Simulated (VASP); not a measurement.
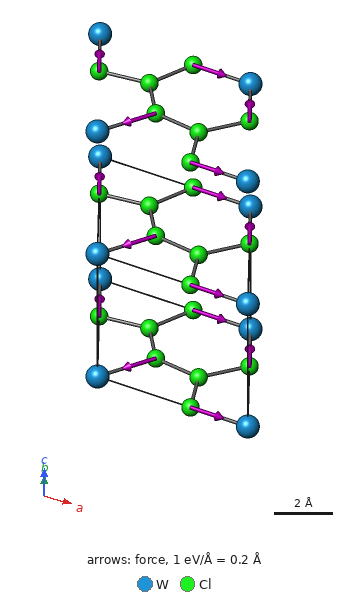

Starting geometry of crystalline WCl$_{5}$ (a generated structure, set up in P-62m) with the computed forces as purple arrows. A ball-and-stick model of the cell of the calculation, repeated 1 × 1 × 2 with one cell outlined, seen from a free direction.

The run lets cell and atoms move.

Level of theory: Kohn-Sham DFT of a periodic cell, PBE, VASP PAW PBE potentials, recommended (VASP).

The input:
```
  PREC = Normal
  ENCUT = 520
  EDIFF = 1E-4
  ISMEAR = 0
  SIGMA = 0.15
  LREAL = False
  LASPH = True
  NELM = 60
  ALGO = Fast
  ISIF = 3
  LWAVE = False
  LCHARG = False
  GGA = PE
  IBRION = 2
  NSW = 24
  EDIFFG = -0.08
```

Run as
```bash
cat potpaw_PBE.64/W_sv/POTCAR potpaw_PBE.64/Cl/POTCAR > POTCAR
mpirun -np 1 vasp_std > vasp.out
```

Q: What follows when this structure is relaxed?

A: It isn't relaxed: the largest force vector, on Cl atoms, is 6.94 eV/Å. The atoms end up moving mostly along the starting forces (cosine between the two patterns 1.00). The largest moves relative to the cell, 0.97 Å, are those of Cl atoms. W stays in place. Cell: a = b 6.124 → 8.195 Å (+33.8 %), c 5.153 → 5.052 Å (−2.0 %). Volume +75.5 %. Some distances before and after: Cl–Cl 1.912 → 3.063 Å, Cl–W 2.335 → 2.152 Å. Bonds break: Cl–Cl (1.91 → 3.06 Å). The space group stays P-62m (No. 189). The energy falls by 3133 meV per atom in 14 geometry steps. Largest force component: 6.9 eV/Å at the start, 0.072 eV/Å at the end. The pressure goes from 32.80 to −0.03 GPa. The volume changes by over a tenth within one run on a fixed set of plane waves, so the end point should be relaxed again from the new cell.

Limits of the set-up: layers or molecules are held without a dispersion correction, so any spacing between them is unreliable.

Timing: the PBE cell relaxation behind this (6 atoms in its input) took 4.3 min of wall time on one MPI rank of Intel Xeon Platinum 8488C (Sapphire Rapids). The host was shared with other jobs.
